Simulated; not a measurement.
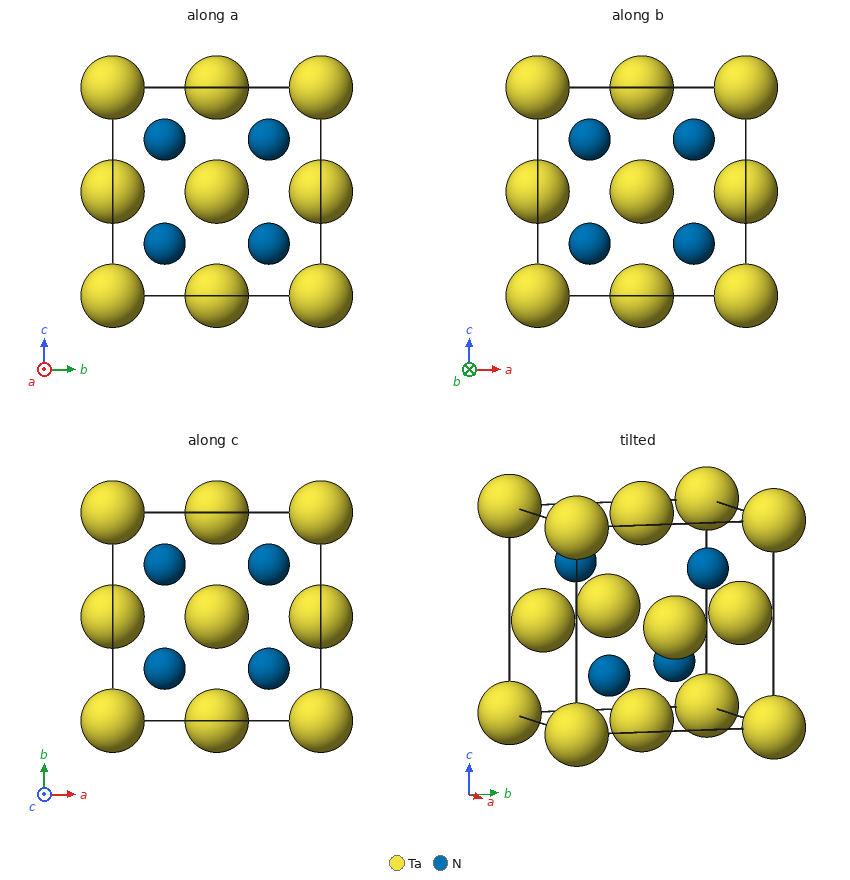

Spheres-only model, viewed along the a axis, along the b axis, along the c axis and slightly off an axis. Thin lines show the conventional unit cell, with boundary atoms drawn in all their periodic places.

Lattice parameters: a = 4.733 Å, b = 4.733 Å, c = 4.733 Å, α = 90.00°, β = 90.00°, γ = 90.00°. Put a along x and b in the xy plane.

Express the structure as a POSCAR file.

```
Ta N
1.0
     4.733    0.000    0.000
     0.000    4.733    0.000
     0.000    0.000    4.733
Ta N
4 4
Direct
  0.0000 0.0000 0.0000
  0.0000 0.5000 0.5000
  0.5000 0.0000 0.5000
  0.5000 0.5000 0.0000
  0.2500 0.2500 0.7500
  0.2500 0.7500 0.2500
  0.7500 0.2500 0.2500
  0.7500 0.7500 0.7500
```

The structure was taken from a structure type filled with these elements by a generator (whether the compound takes this form wasn't checked). The cell was then set to another volume. A calculation with the program used it as input.

Time and hardware: the r2SCAN single point behind this (2 atoms in its input) took 9.9 s on 2 threads of Arm Neoverse V2, with a peak memory of 0.42 GiB. The host was shared, and the program was a development build.
